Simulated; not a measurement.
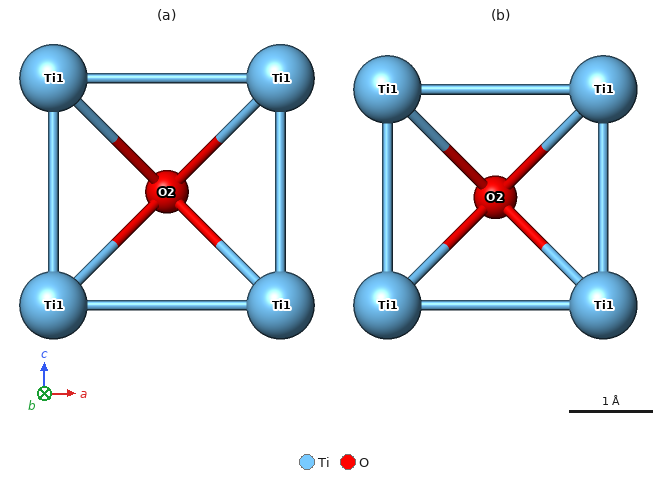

The structure of a crystal of TiO (built on the caesium chloride_221 type) (coarse preliminary run) before (left) and after (right) a relaxation, at one scale.

A ball-and-stick model of the cell of the calculation, seen along the b axis.

Case: caesium chloride type (Pm-3m, No. 221).

Computed with an electronic-structure code, DFT r2SCAN, scalar-relativistic, plane waves, PAW. (plane-wave cutoff 500 eV; k-point mesh 6 × 6 × 6; occupations gaussian; smearing width 0.1 eV; no spin polarisation; cell and atoms relaxed; force threshold 0.04 eV/Å; at most 70 steps)

Summarise the run.

The energy falls by 0.285 eV per cell of the calculation in 3 accepted moves (4 points after the start). All forces vanish by symmetry, so only the cell relaxes. The pressure goes from −27.14 to 0.03 GPa. The SCF was repeated once at an unchanged geometry on a basis and grid sized afresh for the cell, which shifted the energy by 2.9 meV per cell of the calculation at most. No atom moves by more than 0.005 Å relative to the cell. Cell: a = b = c 2.756 → 2.621 Å (−4.9 %). Volume −14.1 %. Some distances before and after: Ti1–Ti1 2.756 → 2.621 Å, Ti1–O2 2.387 → 2.270 Å. The space group stays Pm-3m (No. 221).

Limits of the set-up: the k-point mesh may be coarse for a cell with partly filled bands.

The r2SCAN cell relaxation behind this (2 atoms in its input) took 4 s of wall time on one thread of Intel Xeon 6975P-C (Granite Rapids), with a peak memory of 0.4 GiB. Command: `dft run input.yaml --threads 1 --pin off --max-ram 2560MiB --backend cpu --events-out ev --progress --plain --runs-dir out`. The host was shared, so the time is rough. The program was a development build.
